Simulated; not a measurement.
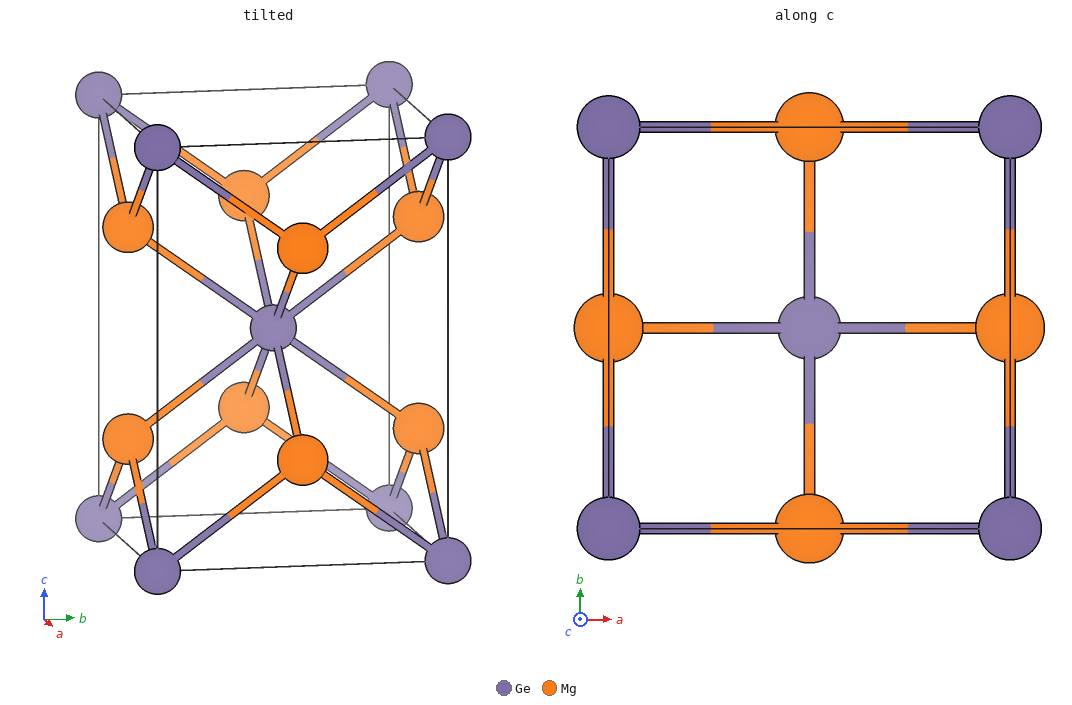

Shown here is a ball-and-stick view of the crystal, taken slightly off an axis and along the c axis. The edges of the conventional unit cell are marked.

Mg$_{2}$Ge, space group I4/mmm (No. 139), a = 4.412 Å, b = 4.412 Å, c = 6.412 Å, α = 90.00°, β = 90.00°, γ = 90.00°. The structure comes from a structure type filled with these elements by a generator (whether the compound takes this form wasn't checked). The cell was then strained or its atoms displaced on purpose. A calculation with the program used it as input.

This one geometry was computed with an electronic-structure code (DFT, plane waves, PAW) at three levels of theory: r2SCAN, HSE06 and r2SCAN with spin-orbit coupling. It was relaxed with r2SCAN and then strained.

### How does the band gap change with the level of theory?

r2SCAN with spin-orbit coupling: a gap of 0.26 eV, indirect; r2SCAN: a gap of 0.32 eV, indirect; HSE06: a gap of 0.40 eV, indirect.

### Collect the results in a table.

| level | cutoff (eV) | k-mesh of the run's cell | gap (eV) | pressure (GPa) |
| --- | --- | --- | --- | --- |
| r2SCAN | 500 | 8×8×8 | 0.32 | 2.0 |
| HSE06 | 420 | 6×6×6 | 0.40 | 2.4 |
| r2SCAN with spin-orbit coupling | 500 | 8×8×8 | 0.26 | 2.0 |

Gaps are taken on the k-mesh, the band path or extra points of each run.

Time and hardware: 3 timed runs behind this (inputs of 3 atoms) took 4.5 s to 1.7 min of wall time each, on 2 threads of AMD EPYC 7R13 (Zen 3), plus one NVIDIA H100 GPU for 2 of the runs. The hosts were shared with other jobs. The program was a development build.
